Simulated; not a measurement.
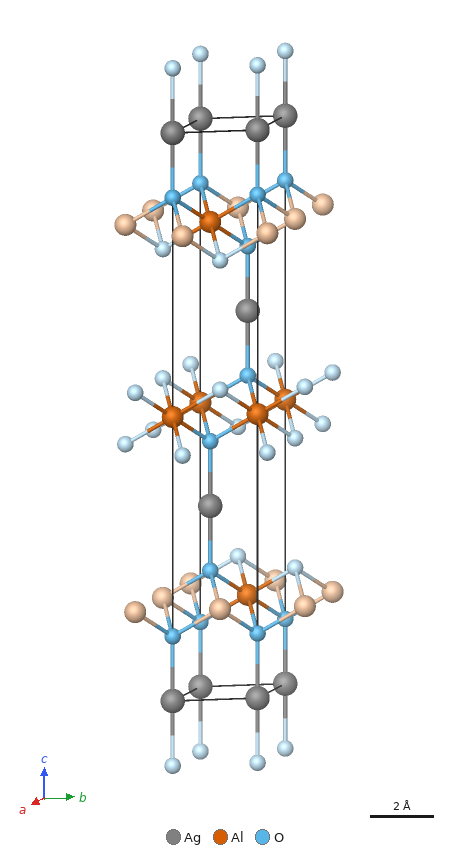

The image is a ball-and-stick drawing of a crystal, viewed slightly off an axis. The edges of the conventional unit cell are marked. Bonds that leave the box are completed with the atoms at their other ends, in fainter colours.

AlAgO$_{2}$, delafossite (3R) type, space group R-3m (No. 166), a = 2.782 Å, b = 2.782 Å, c = 18.554 Å, α = 90.00°, β = 90.00°, γ = 120.00°. The model was built from a structure type filled with these elements by a generator (whether the compound takes this form wasn't checked). The cell was then strained or its atoms displaced on purpose. It was run through an electronic-structure code as a DFT input.

This one geometry was computed with an electronic-structure code (DFT, plane waves, PAW) at three levels of theory: HSE06, r2SCAN and PBE. It was relaxed with r2SCAN and then strained.

Which level gives the highest pressure at this volume, and what does that say about its equilibrium volume?

Highest: PBE (16.5 GPa), which points to the largest equilibrium volume. Lowest, with the smallest volume: HSE06 (10.7 GPa) and r2SCAN (10.5 GPa). Levels within 0.5 GPa of each other can't be told apart.

How does the band gap change with the level of theory?

PBE: a gap of 1.41 eV, indirect; r2SCAN: a gap of 1.77 eV, indirect; HSE06: a gap of 2.72 eV, indirect.

Collect the results in a table.

| level | cutoff (eV) | k-mesh of the run's cell | gap (eV) | pressure (GPa) |
| --- | --- | --- | --- | --- |
| HSE06 | 420 | 8×8×8 | 2.72 | 10.7 |
| r2SCAN | 500 | 10×10×10 | 1.77 | 10.5 |
| PBE | 420 | 10×10×10 | 1.41 | 16.5 |

Gaps are taken on the k-mesh, the band path or extra points of each run.

Wall-clock times with 4 atoms in the input: PBE single point, 4.2 s; r2SCAN single point, 9 s; HSE06 single point, 4.6 min. They ran on 4 threads of Arm Neoverse N1. Launch command: `dft run input.yaml --threads 4 --pin off --max-ram 3686MiB --backend cpu --events-out ev --progress --plain --runs-dir out`. This isn't a like-for-like benchmark. The hosts were shared, so the times are rough. The program was a development build.
